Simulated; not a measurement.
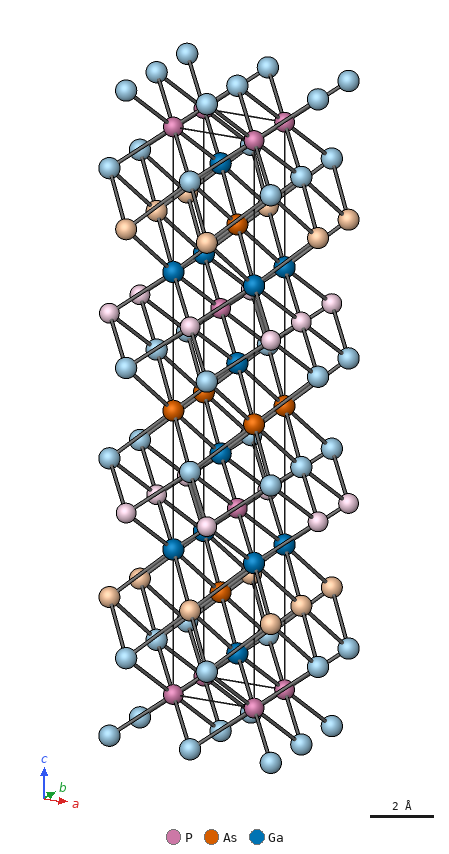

This ball-and-stick model is shown slightly off an axis. Thin lines show the conventional unit cell, with boundary atoms drawn in all their periodic places. Periodic images bonded to atoms of the box are shown as well, in fainter colours.

Ga₂AsP, space group R-3m (No. 166), a = 3.667 Å, b = 3.667 Å, c = 18.366 Å, α = 90.00°, β = 90.00°, γ = 120.00°. The structure was taken from a structure type filled with these elements by a generator (whether the compound takes this form wasn't checked). Earlier steps of the study may have refined or changed the cell and positions. A calculation with the program used it as input.

This one geometry was computed with an electronic-structure code (DFT, plane waves, PAW) at three levels of theory: r2SCAN, PBE and PBE with spin-orbit coupling. It was relaxed beforehand with r2SCAN.

**Which level gives the highest pressure at this volume, and what does that say about its equilibrium volume?**

Highest: PBE (2.4 GPa) and PBE with spin-orbit coupling (2.4 GPa), which points to the largest equilibrium volume. Lowest, with the smallest volume: r2SCAN (0.0 GPa). Levels within 0.5 GPa of each other can't be told apart.

**How does the band gap change with the level of theory?**

All levels give a metal.

**Collect the results in a table.**

| level | cutoff (eV) | k-mesh of the run's cell | gap (eV) | pressure (GPa) |
| --- | --- | --- | --- | --- |
| r2SCAN | 500 | 8×8×8 | metal | 0.0 |
| PBE | 420 | 8×8×8 | metal | 2.4 |
| PBE with spin-orbit coupling | 420 | 8×8×8 | metal | 2.4 |

Gaps are taken on the k-mesh, the band path or extra points of each run.

Run times: 3 timed runs behind this (inputs of 4 atoms) took 6.9 to 49 s of wall time each, on 2 threads of Arm Neoverse V1. For example: PBE band structure, 6.9 s; r2SCAN single point, 13 s. Launch command: `dft run input.yaml --threads 2 --pin off --max-ram 2211MiB --backend cpu --events-out ev --progress --plain --runs-dir out`. Each time covers all that its run computed. The hosts were shared, and the program was a development build.
